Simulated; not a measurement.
Yb₄Se₃ (slab)

```xyz
7
Lattice="4.1408 0.0000 0.0000 -2.0704 3.5861 0.0000 0.0000 0.0000 25.1429" Properties=species:S:1:pos:R:3 pbc="T T T"
Yb    0.0000    2.3907    7.4332
Se    2.0704    1.1953    9.1973
Yb    0.0000    0.0000   10.8899
Se    0.0000    2.3907   12.5714
Yb    2.0704    1.1953   14.2530
Se    0.0000    0.0000   15.9456
Yb    0.0000    2.3907   17.7096
```

Built by placing these elements on a known structure type; computed without spin polarisation; no Hubbard U on the f states and no spin–orbit coupling.

Level of theory: DFT PBE, scalar-relativistic, plane waves, PAW.

**What can the converged valence pseudo-density and electron localisation function tell about the bonding?**

Yb–Se (2.92 Å): the density is about 0.22 e/Å³ at the midpoint; the ELF is about 0.25 at the midpoint and 0.10 at its lowest between the atoms; no shared electron pair shows on this line.
Yb–Se (2.97 Å): ρ at the midpoint is about 0.21 e/Å³; the ELF is about 0.25 at the midpoint (no shared electron pair shows on this line).

**Does the calculation make it a metal, or give it a gap?**

It has no gap at the Fermi level in this calculation.

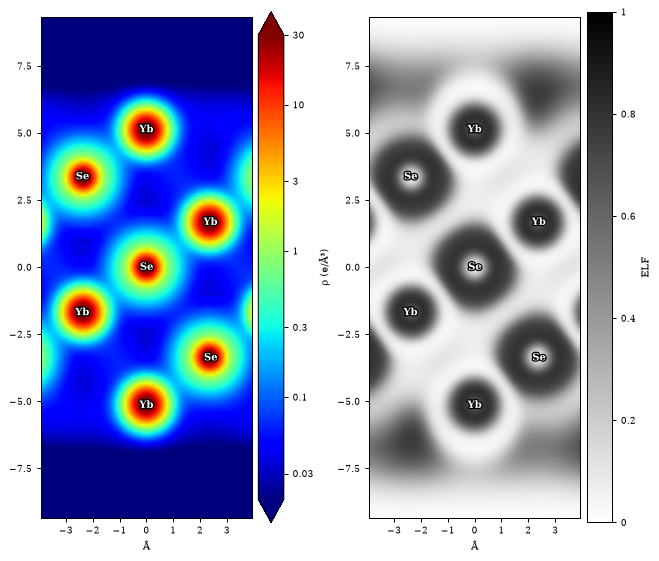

Computed valence pseudo-density and electron localisation function on the (110) plane of the calculation cell, a cut from vacuum to vacuum, in this order. 

In a PAW calculation such maps are meaningful between the atoms, not at the nuclei.

Run time: the PBE relaxation behind this (7 atoms in its input) needed 2.6 min (wall time) on 2 threads of Arm Neoverse V1, with a peak memory of 0.84 GiB. Launch command: `dft run input.yaml --threads 2 --pin off --max-ram 4096MiB --backend cpu --events-out ev --progress --plain --runs-dir out`. The host was shared, so the time is rough. The program was a development build.
